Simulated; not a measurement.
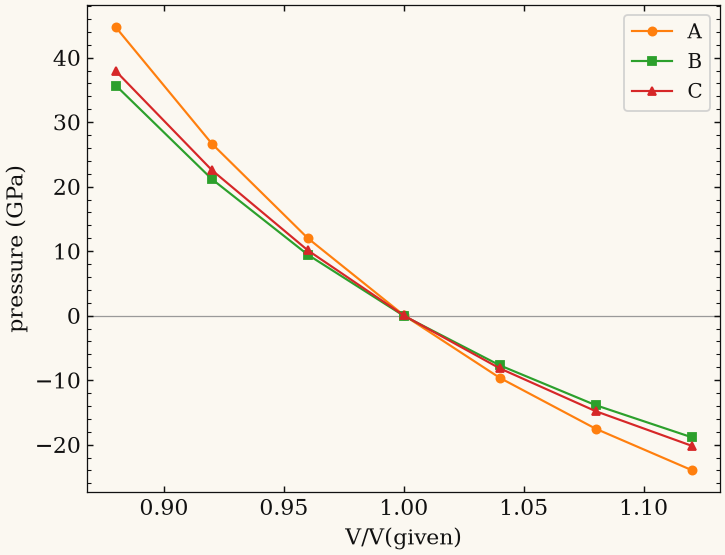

The picture above shows the pressure against V/V(given), with one curve for each functional, for Mo (space group P6/mmm). The labels are replaced by letters. In alphabetical order the cases are: BLYP; LDA; RPBE.

Calculation: plane-wave DFT, scalar-relativistic PAW made under PBE with cores redone for the functional, no dispersion; the given relaxed cell is scaled uniformly, energy at zero smearing counts from the unscaled cell, pressure at the given Fermi-Dirac smearing is positive in compression. All runs: no spin polarisation.

| setting | value |
| --- | --- |
| wave cutoff | 420 eV |
| smearing width | 0.1 eV |
| k mesh | 9×9×14 |

### Which letter stands for which functional?

A: LDA; B: BLYP; C: RPBE.

Cost: 21 timed runs behind this (inputs of 3 atoms) took 1.3 to 4.4 s of wall time each (median 2.5 s), on 2 threads of Arm Neoverse V2 (where recorded). Some hosts were shared with other jobs. The program was a development build.
